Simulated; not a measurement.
**KB$_{9}$N$_{9}$ (slab): density, localisation and related maps**

```yaml
crystal:
  lattice:
    - [7.53000, 0.00000, 0.00000]
    - [-3.76500, 6.52117, 0.00000]
    - [0.00000, 0.00000, 11.00000]
  atoms:
    - { symbol: B, position: [0.99807, 0.99928, 0.08646] }
    - { symbol: N, position: [0.22020, 0.11001, 0.08711] }
    - { symbol: B, position: [0.99813, 0.33232, 0.08644] }
    - { symbol: N, position: [0.22025, 0.44338, 0.08659] }
    - { symbol: B, position: [0.99807, 0.66530, 0.08645] }
    - { symbol: N, position: [0.22020, 0.77670, 0.08711] }
    - { symbol: B, position: [0.33163, 0.99907, 0.08644] }
    - { symbol: N, position: [0.55358, 0.11004, 0.08607] }
    - { symbol: B, position: [0.33145, 0.33249, 0.08670] }
    - { symbol: N, position: [0.55357, 0.44338, 0.08649] }
    - { symbol: B, position: [0.33145, 0.66547, 0.08670] }
    - { symbol: N, position: [0.55357, 0.77669, 0.08649] }
    - { symbol: B, position: [0.66456, 0.99889, 0.08622] }
    - { symbol: N, position: [0.88690, 0.11004, 0.08646] }
    - { symbol: B, position: [0.66455, 0.33217, 0.08622] }
    - { symbol: N, position: [0.88690, 0.44337, 0.08646] }
    - { symbol: B, position: [0.66422, 0.66536, 0.08689] }
    - { symbol: N, position: [0.88697, 0.77674, 0.08837] }
    - { symbol: K, position: [0.00329, 0.83345, 0.41760] }
```

Spin-polarised.

Computed with an electronic-structure code, DFT r2SCAN, scalar-relativistic, plane waves, PAW.

In a PAW calculation such maps are meaningful between the atoms, not at the nuclei.

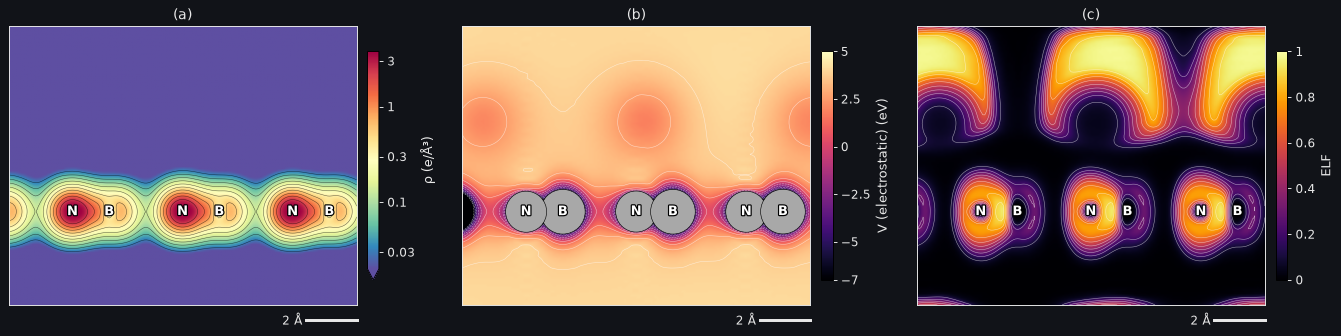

Figure 1. (a) valence charge density (pseudo); (b) electrostatic potential energy of an electron; (c) electron localisation function on the (110) plane of the calculation cell, a cut from vacuum to vacuum. Grey discs cover the atomic cores in the potential map.

### Interpret the plot.

- Atoms in the plane: N and B.
- B–N (1.45 Å): the density is about 1.8 e/Å³ at the midpoint; the ELF peaks at about 0.95 between the atoms (a shared but strongly polarised pair).
- The density dies away to nearly zero in the vacuum.
- Outside the cores the potential energy rises away from the atoms and is highest in the vacuum; its zero is arbitrary.

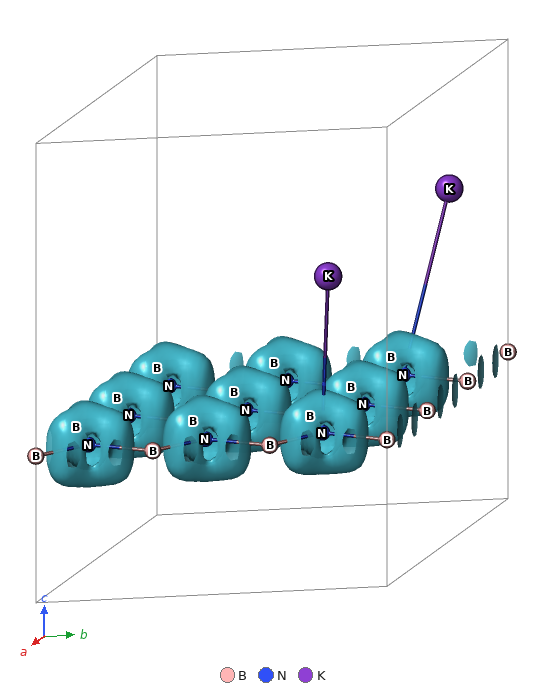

Figure 2. Isosurface of the electron localisation function at 0.75 (cyan), seen slightly off an axis. Only the valence region is drawn (cores and ρ < 0.01 e/Å³ removed). Sticks mark near contacts.

### Identify the bonds, lone pairs and shells in this picture.

At this value the surface marks out nine regions on N in which the atom's valence shell and bonds are merged, counted in one cell of 19 atoms. Counts are for one cell; the picture repeats the cell along the surface. Profiles from the grid: K–N (3.70 Å): the ELF is about 0 at the midpoint: no localised pair shows between them.

Time and hardware: the r2SCAN relaxation behind this (19 atoms in its input) needed 3.1 min (wall time) on 4 threads of Intel Xeon 6975P-C (Granite Rapids), with a peak memory of 2.3 GiB. Command: `dft run input.yaml --threads 4 --pin off --max-ram 10240MiB --backend cpu --events-out ev --progress --plain --runs-dir out`. The host was shared with other jobs. The program was a development build.
